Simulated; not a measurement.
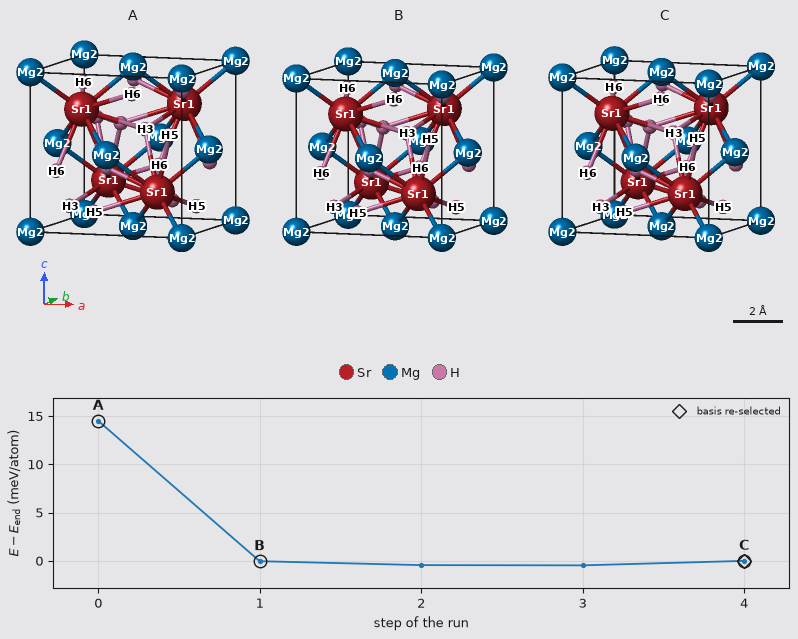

Frames of a relaxation of crystalline SrMgH₄ (built on the NdInCu4-216 type type), marked on the history of the run. The picture is a ball-and-stick view of the conventional cell (4 times the calculation's cell), seen slightly off an axis. Lengths and directions refer to the drawn axes.

Method: DFT, PBEsol, plane waves, PAW. (plane-wave cutoff 420 eV; k-point mesh 6 × 6 × 6; occupations fermi dirac; smearing width 0.03 eV; no spin polarisation; cell and atoms relaxed; force threshold 0.01 eV/Å; at most 120 steps)

Describe the path.

No atom moves by more than 0.005 Å relative to the cell. The drawn cell changes as follows: a = b = c 6.675 → 6.455 Å (−3.3 %); the volume changes by −9.6 %. Some distances before and after: Mg–Sr 2.890 → 2.795 Å, H–Sr 2.769 → 2.678 Å. The space group stays F-43m (No. 216). After 3 accepted moves (4 points after the start) the energy has fallen by 14.5 meV per atom. The largest force component goes from 0.0056 to 0.00083 eV/Å. Pressure: −3.59 GPa at the start and −0.05 GPa at the end. At 1 point the geometry stayed and the basis and grid were re-selected for the new cell (energy shift of 0.5 meV per atom at most each time). Energy changes below include the shifts from bases selected anew. From step 0 to 1: volume −11.3 %, energy −14.5 meV per atom. From step 1 to 4: volume +1.9 %, energy +0.0 meV per atom.

| step | E − E(0), meV/atom | largest force component, eV/Å | pressure, GPa | volume, Å³/atom | note |
| --- | --- | --- | --- | --- | --- |
| 0 | 0.00 | 0.0056 | -3.59 | 12.392 |  |
| 1 | -14.55 | 0.0062 | 0.82 | 10.997 |  |
| 2 | -14.95 | 0.0016 | -0.10 | 11.233 |  |
| 3 | -14.98 | 0.0009 | 0.00 | 11.206 |  |
| 4 | -14.51 | 0.0008 | -0.05 | 11.206 | same geometry, new basis |

Run time: the PBEsol relaxation behind this (6 atoms in its input) took 5.7 s on 2 threads of Arm Neoverse V1, with a peak memory of 0.32 GiB. The command was `dft run input.yaml --threads 2 --pin off --max-ram 2211MiB --backend cpu --events-out ev --progress --plain --runs-dir out`. The host was shared, so the time is rough. The program was a development build.
